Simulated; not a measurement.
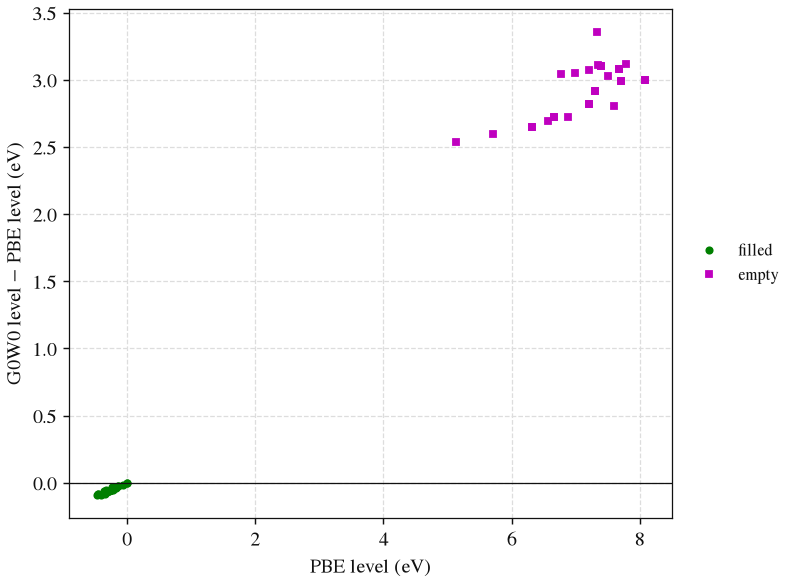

Change of each level from PBE to G0W0 against its PBE energy, both sets counted from their own valence top.

System: NiAs-type KCl, space group P6_3/mmc (No. 194), 4 atoms in the cell, relaxed with r2SCAN; a = 4.340 Å, c = 7.636 Å (hexagonal axes). Starting point: PBE, built-in PAW set, no spin polarisation, no spin-orbit coupling, 6×6×2 k mesh, 420 eV cutoff, fixed occupations. Many-body step: G0W0 with empty bands 202, screening cutoff 80 eV and frequency treatment contour deformation.

By how much does the gap open?

Answer. Over the k points that were corrected, the smallest gap goes from 5.13 eV in PBE (direct at Γ) to 7.66 eV in G0W0 (direct at Γ), a change of +2.53 eV (+49 %).

What are the quasiparticle weights at the band edges?

Answer. The quasiparticle weight (renormalisation factor) lies between 0.80 and 0.87 for the top filled and first empty levels.

Is the correction a rigid shift of the empty levels?

Answer. Counted from the valence top, the lowest empty level moves by +2.53 eV at Γ, +2.66 eV at A and +3.04 eV at M; over the 14 points that were corrected the shifts run from +2.53 to +3.10 eV: a spread of 0.57 eV on a mean of 2.85 eV, so one scissor shift doesn't describe this level. The top filled level also moves against the valence top, by −0.08 eV at H.

```csv
k point,PBE direct gap (eV),G0W0 direct gap (eV)
Γ,5.13,7.66
A,6.46,9.14
M,6.98,10.08
```

The k mesh is thin for GW. The usual form of KCl is rocksalt. Bands, cutoffs and mesh are finite, so these values aren't at the basis limit.

Time and hardware: the run behind this (4 atoms in its input) took 1.8 min of wall time on 2 threads of Arm Neoverse V1, with a peak memory of 0.56 GiB. Launch command: `dft run input.yaml --threads 2 --pin off --max-ram 3686MiB --backend cpu --events-out ev --progress --plain --runs-dir out`. The host was shared with other jobs. The program was a development build.
